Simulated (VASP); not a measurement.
The VASP input:

INCAR:
```
ENCUT = 450.000000
ENCUTGW = 150.000000
SIGMA = 0.010000
EDIFF = 1.00e-07
ALGO = EVGW0
GGA = PE
PREC = Accurate
PRECFOCK = Fast
ISMEAR = 0
ISTART = 1
NBANDS = 172
NELM = 120
NOMEGA = 64
NBANDSGW = 17
LASPH = .TRUE.
LCHARG = .FALSE.
LWAVE = .FALSE.
LREAL = .FALSE.
NELMGW = 3
ENCUTGWSOFT = 150
```

KPOINTS:
```
KPOINTS created by Atomic Simulation Environment
0
Gamma
4 4 4
0 0 0
```

POSCAR:
```
Ga P
 1.0000000000000000
     0.0000000000000000    2.6572643123000002    2.7830825241000001
     2.6572643123000002    0.0000000000000000    2.7830825241000001
     2.6572643123000002    2.6572643123000002    0.0000000000000000
 Ga  P
   1   1
Cartesian
  0.0000000000000000  0.0000000000000000  0.0000000000000000
  1.3286321561500001  1.3286321561500001  1.3915412620500001
```

Run as:
```bash
mpirun -np 1 vasp_std
```

System: GaP, space group I-4m2, 2 atoms in the cell, zincblende type, epitaxial (xy) strain −2.5%.

Method: G0W0 (first step of an eigenvalue-self-consistent GW0 run) on PBE, plane waves, PAW, 4×4×4 k mesh, 450 eV cutoff, Gaussian smearing of 0.01 eV (VASP 6.6.1).

What do the quasiparticle corrections do to the gap?

The gap on the mesh goes from 1.36 eV in PBE to 1.88 eV, an opening of 0.52 eV. The valence top moves by −0.61 eV and the conduction bottom by −0.09 eV. A rigid shift fails: within 3 eV of the edges the corrections spread by 0.1 eV among the filled and 0.4 eV among the empty levels.

These values hold for 163 empty bands and a screening cutoff of 150 eV on this mesh, not for the basis limit.

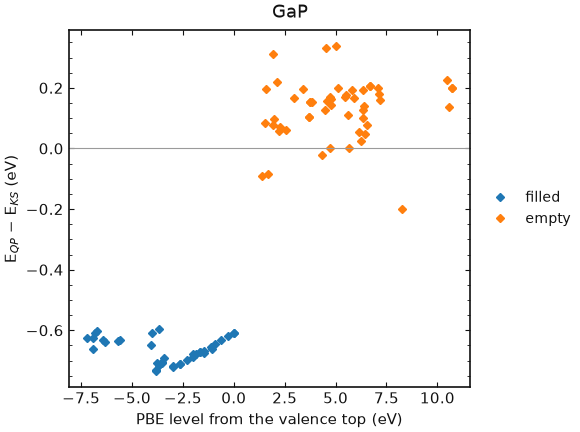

Quasiparticle corrections against the Kohn-Sham levels, at the k points for which they were computed.

The VASP run behind this (2 atoms in its input) took 9.8 min on one MPI rank of Intel Xeon Platinum 8488C. The host was shared, so the time is rough.
